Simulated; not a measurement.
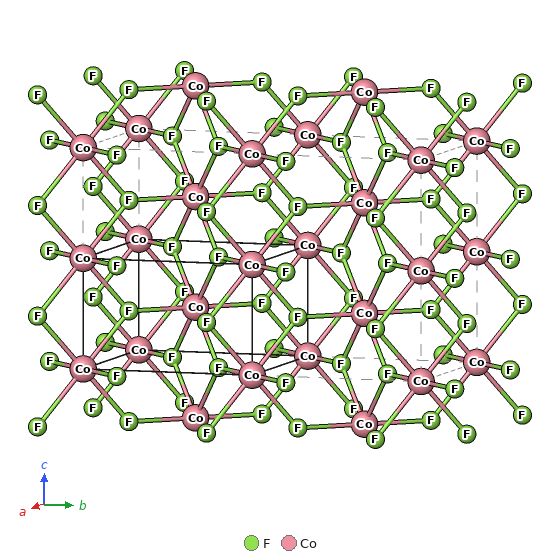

The compound is CoF2 (space group P4_2/mnm, No. 136), taken as coordinates from a relaxation with the program, DFT, PAW plane waves, lda, spin-orbit; the starting structure was generated, so it need not be a known form of this composition.

Bonds are taken as Co–F below 2.2 Å. Simplification: prune 0- and 1-connected atoms, fold 2-connected ones into links.

What kind of net remains, and which atoms are its nodes?

A binodal (3,6)-connected, three-periodic net: F is a 3-connected node; Co is a 6-connected node, in the ratio 2:1.

Does the net have a name?

It is the rtl net, known from rutile.

Is the net interpenetrated?

It is a single net, without interpenetration.

How many nodes does the smallest cycle have?

Four.

The simplified net, drawn on the atoms' positions. Nodes are coloured by element. Edges to nodes outside the piece are drawn as stubs.

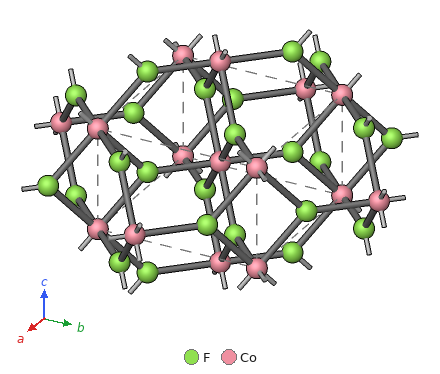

Timing: the run behind this (6 atoms in its input) took 5 min of wall time on 2 threads of Arm Neoverse V2. Command: `dft run input.yaml --threads 2 --pin off --max-ram 3584MiB --backend cpu --events-out ev --progress --plain --runs-dir out`. The host was shared, and the program was a development build.
